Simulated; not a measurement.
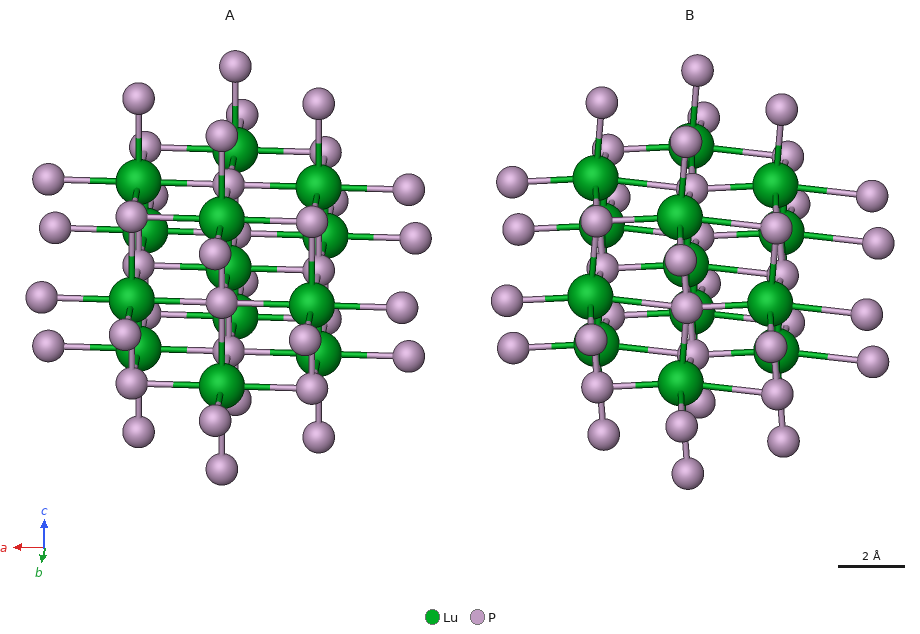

Two geometries of a crystal of LuP (built on the rocksalt type): one is the relaxed structure, the other was perturbed away from it. A ball-and-stick model of the conventional cell (4 times the calculation's cell), seen from a free direction. Lengths and directions refer to the drawn axes.

Level of theory: DFT r2SCAN, scalar-relativistic, plane waves, PAW. (plane-wave cutoff 500 eV; k-point mesh 10 × 10 × 10; occupations gaussian; smearing width 0.05 eV; no spin polarisation)

**Which is the distorted one, and what does the distortion cost?**

Structure B is the perturbed one. The cell is strained by +2.0 % along [2 −3 1], −0.9 % along [2 2 1], −1.1 % along [1 0 −2] (volume 0.0 %) and atoms are displaced by 0.16 Å relative to the cell: Lu 0.16 Å along [3 −2 2], P 0.16 Å along [−3 2 −2]. No relaxation follows. It costs 150 meV per atom. Pressure: 0.0 GPa before, 4.0 GPa after. The principal stresses (compression positive) are 7.9 GPa roughly along [3 0 −2], 5.2 GPa along [2 2 3], −1.1 GPa along [1 −2 1]. The largest forces, 1.9 eV/Å, act on Lu and P; on the P atom it points along [2 −1 2]. The forces point straight back along the displacements (cosine −0.99). Near-neighbour distances before and after: Lu–P 2.760 → 2.550 to 2.985 Å. The space group (tolerance 0.01 Å) goes from Fm-3m (No. 225) to P1 (No. 1).

Cost: of two timed runs behind this (r2SCAN single point; inputs of 2 atoms), the shorter took 2.9 s of wall time and the longer 37 s, on 2 threads of Arm Neoverse V2. Launch command: `dft run input.yaml --threads 2 --pin off --max-ram 2662MiB --backend cpu --events-out ev --progress --plain --runs-dir out`. The hosts were shared, and the program was a development build.
